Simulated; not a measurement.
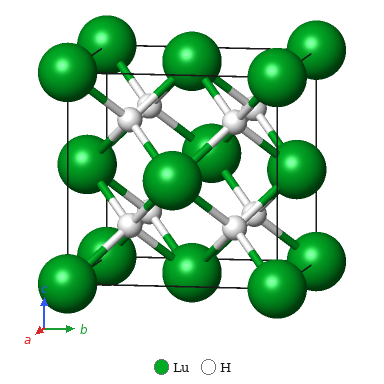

System: LuH₂, space group Fm-3m (No. 225) (cell built by us, not taken from a database). The picture shows the conventional cell.

Starting cell:
```cif
data_structure
_symmetry_space_group_name_H-M 'P 1'
_symmetry_Int_Tables_number 1
_cell_length_a 3.5853
_cell_length_b 3.5853
_cell_length_c 3.5853
_cell_angle_alpha 60.000
_cell_angle_beta 60.000
_cell_angle_gamma 60.000
_cell_volume 32.59
loop_
_atom_site_label
_atom_site_type_symbol
_atom_site_fract_x
_atom_site_fract_y
_atom_site_fract_z
_atom_site_occupancy
Lu1 Lu 0.00000 0.00000 0.00000 1
H1 H 0.25000 0.25000 0.25000 1
H2 H 0.75000 0.75000 0.75000 1
```

Computed with an electronic-structure code: plane-wave density functional theory, PAW datasets, Gaussian smearing 0.05 eV: equation of state, the given zero-pressure cell scaled in volume with shape and atoms relaxed (as far as symmetry leaves them free). Level: BLYP, no spin polarisation. The state reached is without moments.

exact exchange fraction 0; fraction rule fixed; exchange screening 0 1/Å; wave cutoff 420 eV; k mesh 8×8×8.

V(given) is 10.86 Å³/atom.

Predict the energy above the given cell and pressure against V/V(given). The V/V(given) takes the values 0.96, 0.98, 1.00, 1.02, 1.04.

The energy above the given cell is 4.99 meV/atom at V/V(given) 0.96 and 4.36 meV/atom at 1.04; the lowest computed point is at V/V(given) 1.00 (0.00 meV/atom), and no other minimum shows. The pressure falls from 3.81 GPa at V/V(given) 0.96 to −3.14 GPa at 1.04, and changes sign near 1.00. The bulk modulus is 86.1 GPa. The bulk modulus pressure slope is 4.66.

```json
{"V/V(given)": "0.96", "energy above the given cell (meV/atom)": "4.99", "pressure (GPa)": "3.81"}
{"V/V(given)": "0.98", "energy above the given cell (meV/atom)": "1.17", "pressure (GPa)": "1.81"}
{"V/V(given)": "1.00", "energy above the given cell (meV/atom)": "0.00", "pressure (GPa)": "-0.01"}
{"V/V(given)": "1.02", "energy above the given cell (meV/atom)": "1.12", "pressure (GPa)": "-1.65"}
{"V/V(given)": "1.04", "energy above the given cell (meV/atom)": "4.36", "pressure (GPa)": "-3.14"}
```

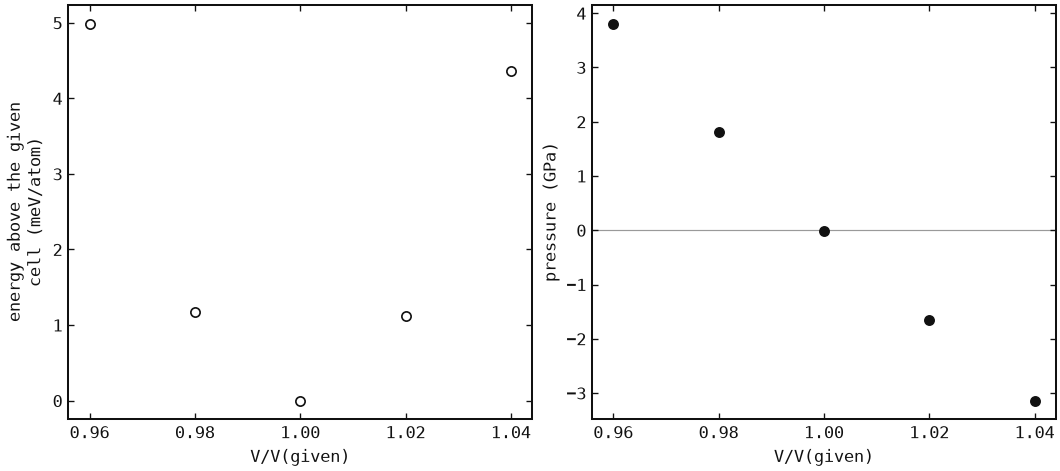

Note: no spin-orbit coupling, which matters for these elements.

Time and hardware: 5 of the runs behind this (BLYP single point; inputs of 3 atoms) took 0.6 to 0.62 s of wall time each (median 0.6 s), on 4 threads of Arm Neoverse V1. Launch command: `dft run input.yaml --threads 4 --pin off --max-ram 6144MiB --backend cpu --events-out ev --progress --plain --runs-dir out`. The hosts were shared, and the program was a development build.
